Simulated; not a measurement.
Run report: LiNbO3, band-structure calculation (part 2 of 2)

Continued. System: LiNbO3 (R3c, 10 atoms in the cell). Method: DFT, PBE with spin-orbit coupling, plane waves, PAW; cutoff 420 eV, 6×6×6 k-mesh, fixed occupations. The structure was built on a prototype by a generator; it need not be a known phase. The geometry comes from this level: r2SCAN.

Geometry of the input (Å; fractional positions):
```
2.5687  1.4830  4.6282
-2.5687  1.4830  4.6282
0.0000  -2.9661  4.6282
Li 0.7822  0.7822  0.7822
Li 0.2822  0.2822  0.2822
Nb 0.5002  0.5002  0.5002
Nb 1.0002  1.0002  0.0002
O  0.6080  0.2196  0.8620
O  0.8620  0.6080  0.2196
O  0.1080  0.3620  0.7196
O  0.2196  0.8620  0.6080
O  0.7196  0.1080  0.3620
O  0.3620  0.7196  0.1080
```

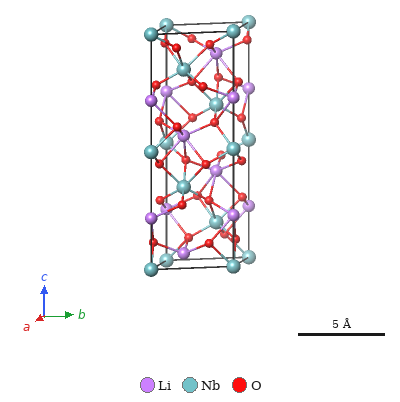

The structure (ball-and-stick view of the cell 3 times as large as that of the calculation, set on its symmetry axes, seen slightly off an axis).

Output, continued:
```
  k-point 31: bands = ["-46.7923", "-46.7923", "-46.7923", "-46.7923", "-35.2117", "-35.2117", "-35.2117", "-35.2117", "-24.4374", "-24.4374", "-24.4374", "-24.4374", "-22.4188", "-22.4188", "-22.4187", "-22.4187", "-22.3484", "-22.3484", "-22.3484", "-22.3484", "-8.9120", "-8.9120", "-8.9120", "-8.9120", "-8.4772", "-8.4772", "-8.4772", "-8.4772", "-8.4158", "-8.4158", "-8.4152", "-8.4152", "3.8122", "3.8122", "3.8122", "3.8122", "3.8540", "3.8540", "3.8628", "3.8628", "4.0553", "4.0553", "4.0553", "4.0553", "4.6589", "4.6589", "4.6589", "4.6589", "4.6611", "4.6611", "4.6641", "4.6641", "5.0722", "5.0722", "5.0722", "5.0722", "6.6655", "6.6655", "6.6655", "6.6655", "6.9798", "6.9798", "6.9798", "6.9798", "7.0023", "7.0023", "7.0082", "7.0082", "11.9474", "11.9474", "11.9474", "11.9474", "12.1127", "12.1127", "12.1593", "12.1593", "12.2056", "12.2056", "12.2056", "12.2056"]
```

File rho_z.tsv:
```
# z_ang	rho[e/angstrom^3]	m_x[e/angstrom^3]	m_y[e/angstrom^3]	m_z[e/angstrom^3]	m_norm[e/angstrom^3]
# format = dft-planar-average/11
# lattice	2.568700121	1.483039706	4.628219321
# lattice	-2.568700121	1.483039706	4.628219321
# lattice	0.000000000	-2.966079413	4.628219321
# sites	10
# site	3	0.000000000	-0.000000000	10.860204833
# site	3	0.000000000	-0.000000000	3.917875851
# site	41	0.000000000	-0.000000000	6.944760116
# site	41	0.000000000	2.966079413	9.258869776
# site	8	0.997552425	-1.329420565	7.820079507
# site	8	0.652535769	1.528616024	7.820079507
# site	8	-0.652535769	-1.437463389	5.505969846
# site	8	-1.650088193	-0.199195459	7.820079507
# site	8	1.571147696	0.153619142	5.505969846
# site	8	-0.918611927	1.283844247	5.505969846
0.000000	6.227351e-1	0.000000e0	0.000000e0	0.000000e0	0.000000e0
0.137427	6.468483e-1	0.000000e0	0.000000e0	0.000000e0	0.000000e0
0.274855	6.724612e-1	0.000000e0	0.000000e0	0.000000e0	0.000000e0
0.412282	6.866350e-1	0.000000e0	0.000000e0	0.000000e0	0.000000e0
0.549709	6.847558e-1	0.000000e0	0.000000e0	0.000000e0	0.000000e0
0.687137	6.701279e-1	0.000000e0	0.000000e0	0.000000e0	0.000000e0
0.824564	6.500547e-1	0.000000e0	0.000000e0	0.000000e0	0.000000e0
0.961991	6.336409e-1	0.000000e0	0.000000e0	0.000000e0	0.000000e0
1.099419	6.291438e-1	0.000000e0	0.000000e0	0.000000e0	0.000000e0
1.236846	6.394656e-1	0.000000e0	0.000000e0	0.000000e0	0.000000e0
1.374273	6.577327e-1	0.000000e0	0.000000e0	0.000000e0	0.000000e0
1.511701	6.692350e-1	0.000000e0	0.000000e0	0.000000e0	0.000000e0
1.649128	6.630891e-1	0.000000e0	0.000000e0	0.000000e0	0.000000e0
1.786556	6.427398e-1	0.000000e0	0.000000e0	0.000000e0	0.000000e0
1.923983	6.222868e-1	0.000000e0	0.000000e0	0.000000e0	0.000000e0
2.061410	6.128037e-1	0.000000e0	0.000000e0	0.000000e0	0.000000e0
2.198838	6.133844e-1	0.000000e0	0.000000e0	0.000000e0	0.000000e0
2.336265	6.149666e-1	0.000000e0	0.000000e0	0.000000e0	0.000000e0
2.473692	6.123811e-1	0.000000e0	0.000000e0	0.000000e0	0.000000e0
2.611120	6.115620e-1	0.000000e0	0.000000e0	0.000000e0	0.000000e0
2.748547	6.227351e-1	0.000000e0	0.000000e0	0.000000e0	0.000000e0
2.885974	6.468483e-1	0.000000e0	0.000000e0	0.000000e0	0.000000e0
3.023402	6.724612e-1	0.000000e0	0.000000e0	0.000000e0	0.000000e0
3.160829	6.866350e-1	0.000000e0	0.000000e0	0.000000e0	0.000000e0
3.298256	6.847558e-1	0.000000e0	0.000000e0	0.000000e0	0.000000e0
3.435684	6.701279e-1	0.000000e0	0.000000e0	0.000000e0	0.000000e0
3.573111	6.500547e-1	0.000000e0	0.000000e0	0.000000e0	0.000000e0
3.710538	6.336409e-1	0.000000e0	0.000000e0	0.000000e0	0.000000e0
3.847966	6.291438e-1	0.000000e0	0.000000e0	0.000000e0	0.000000e0
3.985393	6.394656e-1	0.000000e0	0.000000e0	0.000000e0	0.000000e0
4.122820	6.577327e-1	0.000000e0	0.000000e0	0.000000e0	0.000000e0
4.260248	6.692350e-1	0.000000e0	0.000000e0	0.000000e0	0.000000e0
4.397675	6.630891e-1	0.000000e0	0.000000e0	0.000000e0	0.000000e0
4.535102	6.427398e-1	0.000000e0	0.000000e0	0.000000e0	0.000000e0
4.672530	6.222868e-1	0.000000e0	0.000000e0	0.000000e0	0.000000e0
4.809957	6.128037e-1	0.000000e0	0.000000e0	0.000000e0	0.000000e0
4.947384	6.133844e-1	0.000000e0	0.000000e0	0.000000e0	0.000000e0
5.084812	6.149666e-1	0.000000e0	0.000000e0	0.000000e0	0.000000e0
5.222239	6.123811e-1	0.000000e0	0.000000e0	0.000000e0	0.000000e0
5.359667	6.115620e-1	0.000000e0	0.000000e0	0.000000e0	0.000000e0
```

File v_z.tsv:
```
# z_ang	v_es[eV]	v_tot[eV]	b_x[eV]	b_y[eV]	b_z[eV]
# format = dft-planar-average/11
# xc	pbe
# density_cutoff_ev	1680
# datasets	Li=:simpson_from_first_knot:soft	Nb=:simpson_from_first_knot:soft	O=:simpson_from_first_knot:soft
# lattice	2.568700121	1.483039706	4.628219321
# lattice	-2.568700121	1.483039706	4.628219321
# lattice	0.000000000	-2.966079413	4.628219321
# sites	10
# site	3	0.000000000	-0.000000000	10.860204833
# site	3	0.000000000	-0.000000000	3.917875851
# site	41	0.000000000	-0.000000000	6.944760116
# site	41	0.000000000	2.966079413	9.258869776
# site	8	0.997552425	-1.329420565	7.820079507
# site	8	0.652535769	1.528616024	7.820079507
# site	8	-0.652535769	-1.437463389	5.505969846
# site	8	-1.650088193	-0.199195459	7.820079507
# site	8	1.571147696	0.153619142	5.505969846
# site	8	-0.918611927	1.283844247	5.505969846
0.000000	2.827979e0	-7.806873e0	0.000000e0	0.000000e0	0.000000e0
0.137427	2.871742e0	-7.805043e0	0.000000e0	0.000000e0	0.000000e0
0.274855	2.914329e0	-7.805643e0	0.000000e0	0.000000e0	0.000000e0
0.412282	2.935306e0	-7.809503e0	0.000000e0	0.000000e0	0.000000e0
0.549709	3.058190e0	-7.674480e0	0.000000e0	0.000000e0	0.000000e0
0.687137	3.326792e0	-7.378991e0	0.000000e0	0.000000e0	0.000000e0
0.824564	3.701440e0	-6.971938e0	0.000000e0	0.000000e0	0.000000e0
0.961991	4.138898e0	-6.508099e0	0.000000e0	0.000000e0	0.000000e0
1.099419	4.507260e0	-6.132328e0	0.000000e0	0.000000e0	0.000000e0
1.236846	4.675723e0	-5.954470e0	0.000000e0	0.000000e0	0.000000e0
1.374273	4.730479e0	-5.879381e0	0.000000e0	0.000000e0	0.000000e0
1.511701	4.662286e0	-5.931337e0	0.000000e0	0.000000e0	0.000000e0
1.649128	4.405685e0	-6.176266e0	0.000000e0	0.000000e0	0.000000e0
1.786556	4.109530e0	-6.456907e0	0.000000e0	0.000000e0	0.000000e0
1.923983	3.884283e0	-6.651976e0	0.000000e0	0.000000e0	0.000000e0
2.061410	3.702618e0	-6.790936e0	0.000000e0	0.000000e0	0.000000e0
2.198838	3.477526e0	-6.983732e0	0.000000e0	0.000000e0	0.000000e0
2.336265	3.294194e0	-7.161050e0	0.000000e0	0.000000e0	0.000000e0
2.473692	3.140260e0	-7.351530e0	0.000000e0	0.000000e0	0.000000e0
2.611120	2.928486e0	-7.639668e0	0.000000e0	0.000000e0	0.000000e0
2.748547	2.827979e0	-7.806873e0	0.000000e0	0.000000e0	0.000000e0
2.885974	2.871742e0	-7.805043e0	0.000000e0	0.000000e0	0.000000e0
3.023402	2.914329e0	-7.805643e0	0.000000e0	0.000000e0	0.000000e0
3.160829	2.935306e0	-7.809503e0	0.000000e0	0.000000e0	0.000000e0
3.298256	3.058190e0	-7.674480e0	0.000000e0	0.000000e0	0.000000e0
3.435684	3.326792e0	-7.378991e0	0.000000e0	0.000000e0	0.000000e0
3.573111	3.701440e0	-6.971938e0	0.000000e0	0.000000e0	0.000000e0
3.710538	4.138898e0	-6.508099e0	0.000000e0	0.000000e0	0.000000e0
3.847966	4.507260e0	-6.132328e0	0.000000e0	0.000000e0	0.000000e0
3.985393	4.675723e0	-5.954470e0	0.000000e0	0.000000e0	0.000000e0
4.122820	4.730479e0	-5.879381e0	0.000000e0	0.000000e0	0.000000e0
4.260248	4.662286e0	-5.931337e0	0.000000e0	0.000000e0	0.000000e0
4.397675	4.405685e0	-6.176266e0	0.000000e0	0.000000e0	0.000000e0
4.535102	4.109530e0	-6.456907e0	0.000000e0	0.000000e0	0.000000e0
4.672530	3.884283e0	-6.651976e0	0.000000e0	0.000000e0	0.000000e0
4.809957	3.702618e0	-6.790936e0	0.000000e0	0.000000e0	0.000000e0
4.947384	3.477526e0	-6.983732e0	0.000000e0	0.000000e0	0.000000e0
5.084812	3.294194e0	-7.161050e0	0.000000e0	0.000000e0	0.000000e0
5.222239	3.140260e0	-7.351530e0	0.000000e0	0.000000e0	0.000000e0
5.359667	2.928486e0	-7.639668e0	0.000000e0	0.000000e0	0.000000e0
```

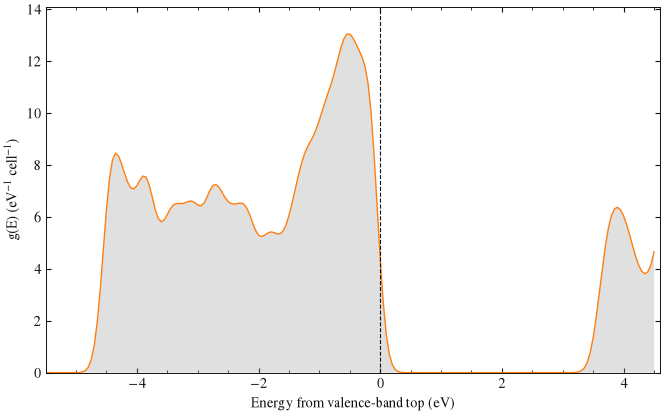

Density of states (the curve is built from the levels of the k mesh with Gaussians 0.3 eV wide, which also blur the band edges), with energies from the valence-band top. There is a gap of 3.59 eV on the k-point mesh. Small ripples come from the finite k-point mesh.

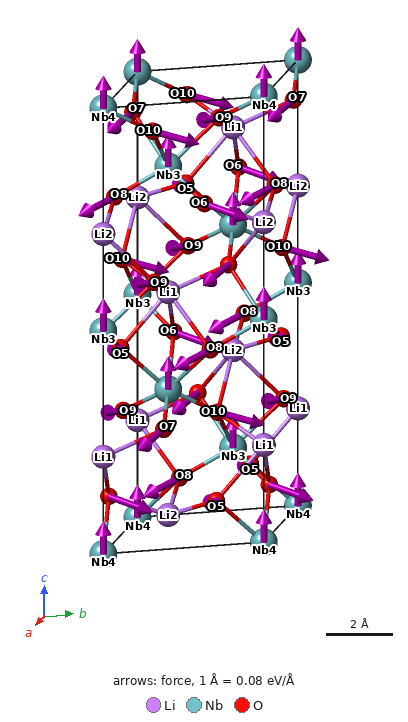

Forces on the atoms as pink arrows (ball-and-stick view of the cell 3 times as large as that of the calculation, set on its symmetry axes, seen slightly off an axis; atoms are numbered from 1 in the order of the input). The largest act on all 6 O atoms (0.12 eV/Å); Nb3, Nb4 (0.08 eV/Å). The geometry is not a stationary point of this energy.

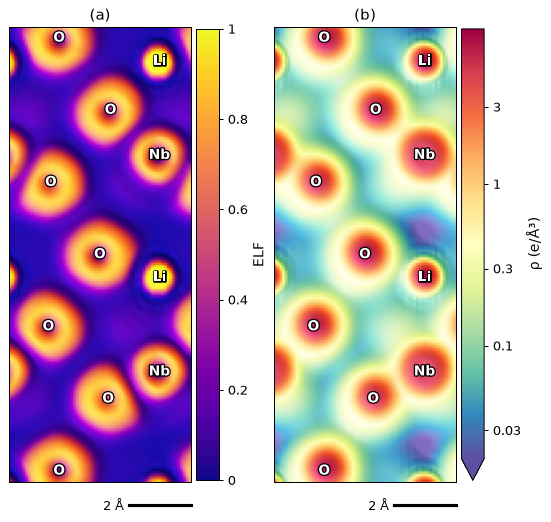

(a) ELF; (b) valence charge density (pseudo) on the (010) plane of the conventional cell. Atoms in the plane: Li, Nb and O. Nb–O (1.88 Å): ρ at the midpoint is about 1.2 e/Å³; the ELF peaks at about 0.80 in the valence shell of O, 0.5 Å from its nucleus, and drops to about 0.30 between the two atoms. Li–O (2.05 Å): ρ at the midpoint is about 0.28 e/Å³; the ELF is about 0.55 at the midpoint. Nb–O (2.14 Å): ρ at the midpoint is about 0.61 e/Å³; the ELF peaks at about 0.85 in the valence shell of O, 0.6 Å from its nucleus, and drops to about 0.15 between the two atoms. Away from the nuclei the density in this plane falls to 0.02 e/Å³ at its lowest. The strong features right at Li and Nb lie inside the PAW spheres (semicore, d or f shells) and say nothing about bonding. In a PAW calculation such maps are meaningful between the atoms, not at the nuclei.

Key numbers:

| quantity | value |
| --- | --- |
| outcome | converged |
| space group (tolerance 0.01 Å) | R3c (161) |
| electrons treated | 68 |
| free energy | −12931.4558 eV |
| Fermi energy | 7.309 eV |
| gap on the k-point mesh | 3.59 eV |
| net moment of the cell | 0.00 μB |
| integrated absolute moment | 0.00 μB |
| pressure | 4.25 GPa |
| largest force (length of the vector) | 0.119 eV/Å |
| wall time | 14 s (CPU time 55 s) |
| peak memory | 1.3 GiB |

Hardware: 4 threads of AMD EPYC 9R45 (Zen 5). The host was shared, and the program was a development build.
